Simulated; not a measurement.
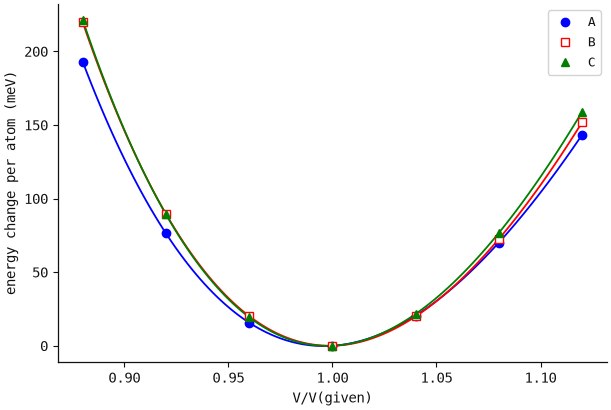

Plotted: energy change per atom against V/V(given), with one curve for each functional, for W (space group Pm-3m). The labels are replaced by letters. In alphabetical order the cases are: BLYP; LDA; PBEsol.

Method: plane-wave DFT, scalar-relativistic PAW made under PBE with cores redone for the functional, no dispersion; the given relaxed cell is scaled uniformly, energy at zero smearing counts from the unscaled cell, pressure at the given Fermi-Dirac smearing is positive in compression. All runs: no spin polarisation.

```tsv
setting	value
wave cutoff	420 eV
smearing width	0.1 eV
```

> Which letter stands for which functional?

A: BLYP; B: PBEsol; C: LDA.

Timing: 21 timed runs behind this needed 0.53 to 1.2 s of wall time each (median 0.84 s), on 2 threads of various Arm Neoverse and Intel Xeon processors. The hosts were shared, and the program was a development build.
